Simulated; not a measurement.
Al$_{2}$O$_{3}$

Input

```
crystal:
  lattice:
    - [4.2897651473, 0.0, 0.0]
    - [-2.1448825737, 3.7150455938, 0.0]
    - [0.0, 0.0, 6.788713069]
  atoms:
    - { symbol: Al, position: [0.3333333333, 0.6666666667, 0.0] }
    - { symbol: Al, position: [0.6666666667, 0.3333333333, 0.0] }
    - { symbol: O, position: [0.0, 0.0, 0.4076773911], spin: 0.54 }
    - { symbol: O, position: [0.0, 0.0, 0.5923226089], spin: 0.54 }
    - { symbol: O, position: [0.0, 0.0, 0.0] }
basis:
  ecutwfc: 420
kpoints:
  mp_grid: { grid: [12, 12, 6] }
hamiltonian:
  xc: pbe
scf:
  occupations: { method: gaussian, width: 0.1 }
output:
  forces: true
  stress: true
  eigenvalues: true
  populations: true
  write_density: true
  write_potential: true
  elf: true
  volumetric_format: npy
magnetization:
  spin_polarized: true
relax:
  adjacent_minimum: "off"
  f_tol: 0.01
  max_steps: 80
  cell: { stress_tol: 0.05 }
```

Command:

```sh
dft run input.yaml --threads 1 --pin off --max-ram 2048MiB --backend cpu --events-out ev --progress --plain --runs-dir out
```

Below, planes, directions and counts refer to the conventional cell (a = 4.36 Å, b = 4.36 Å, c = 7.52 Å, α = 90.00°, β = 90.00°, γ = 120.00°).

The fields are those of the run's last geometry, not of the input's.

Space group P6/mmm; a structure generated by program, which may or may not match a known phase; spin-polarised.

Level of theory: DFT PBE, scalar-relativistic, plane waves, PAW.

Core electrons are frozen (PAW), and the valence fields are smoothed inside the atomic spheres.

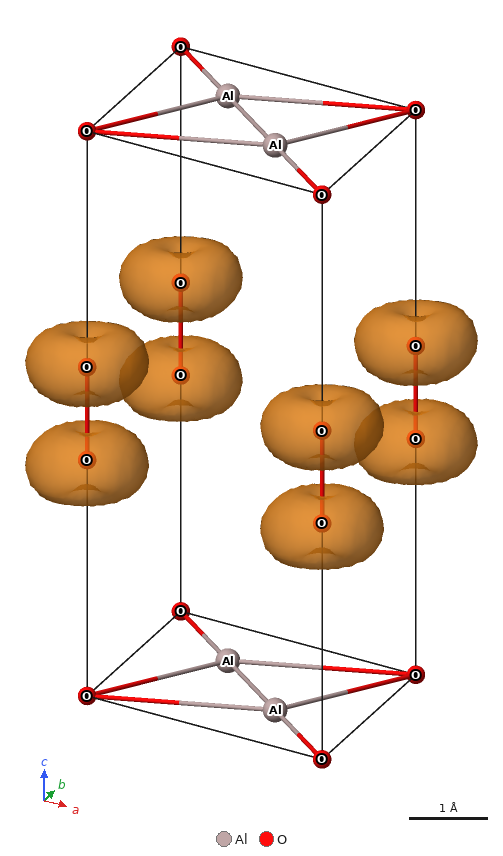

Figure 1. Isosurfaces of the spin density at +0.15 (orange) and −0.15 e/Å³ (purple), seen slightly off an axis. Sticks mark near contacts.

Question: Describe the spin distribution.

Answer: The largest spin moments sit on O: +0.5 μB (×2) in one cell of 5 atoms: parallel moments (a ferromagnetic arrangement) in this solution. The cell of the calculation (5 atoms) carries 1.8 μB of net spin moment. Only one sign reaches the isovalue.

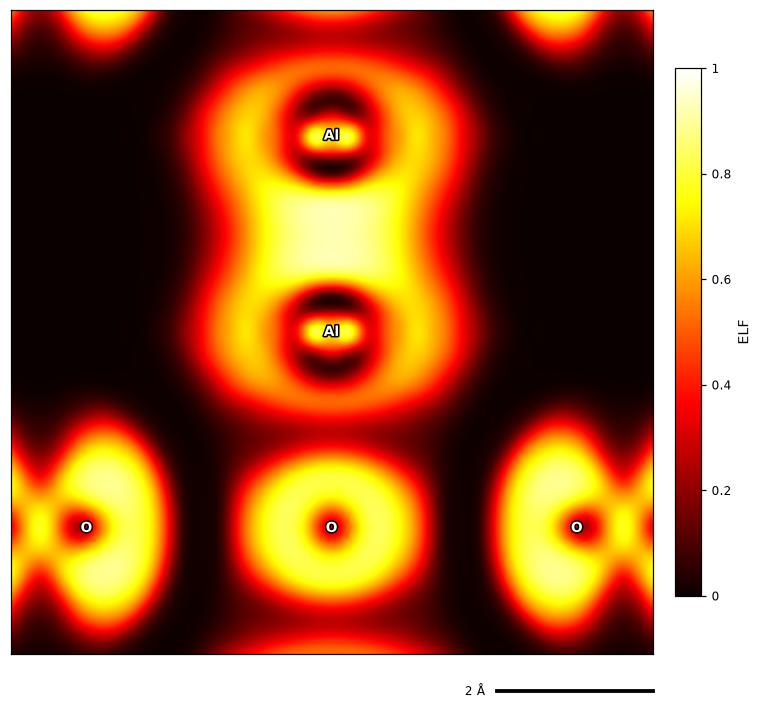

Figure 2. ELF on the (110) plane of the conventional cell.

Question: What does the map show?

Answer:
- Atoms in the plane: Al and O.
- Al–O (2.52 Å): the ELF is about 0.25 at the midpoint; no shared electron pair shows on this line.
- Al–Al (2.52 Å): the ELF peaks at about 0.95 between the atoms.
- The ELF also peaks beside O, away from the bonds: non-bonding electrons, paired or unpaired.

Question: Does the calculation give a band gap?

Answer: It is gapless in this calculation (a metal or semimetal).

Timing: the PBE cell relaxation behind this (5 atoms in its input) needed 6 min of wall time on one thread of Arm Neoverse V2, with a peak memory of 0.55 GiB. The host was shared with other jobs. The program was a development build.
